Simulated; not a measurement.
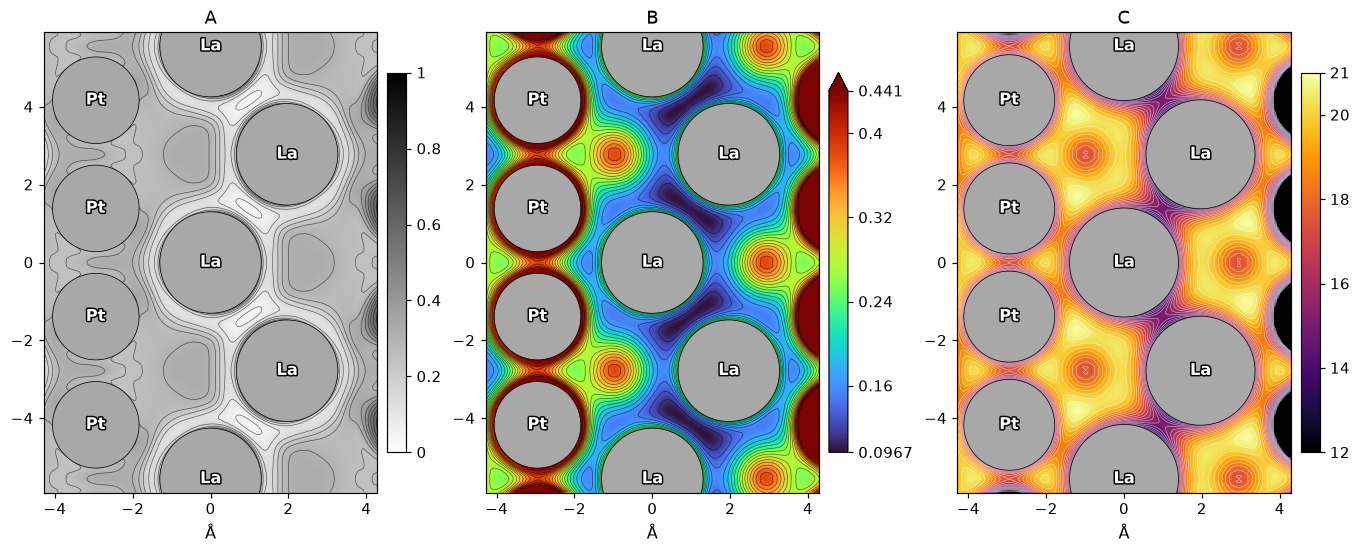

LaPt2: 3 fields on the (011) plane of the conventional cell, with unlabelled colour scales. Grey discs cover the atomic cores.

Space group Fd-3m; a generated structure, not necessarily the stable one; built by placing these elements on a known structure type.

These are results of DFT PBE, scalar-relativistic, plane waves, PAW, not measurements.

> The panels show electron localisation function, electrostatic potential energy of an electron and valence pseudo-density in some order. Assign them.

Panel A: electron localisation function. Panel B: valence pseudo-density. Panel C: electrostatic potential energy of an electron (low next to the atoms, rising into the space between them). From the grid: Pt–Pt (2.78 Å): ρ is about 0.39 e/Å³ halfway; the ELF is about 0.30 at the midpoint: no localised pair shows between them. La–Pt (3.26 Å): ρ at the midpoint is about 0.18 e/Å³; the ELF is about 0.15 at the midpoint: no localised pair shows between them.

The PBE single point behind this (6 atoms in its input) needed 17 s of wall time on 4 threads of Arm Neoverse V1, with a peak memory of 0.81 GiB. The host was shared with other jobs. The program was a development build.
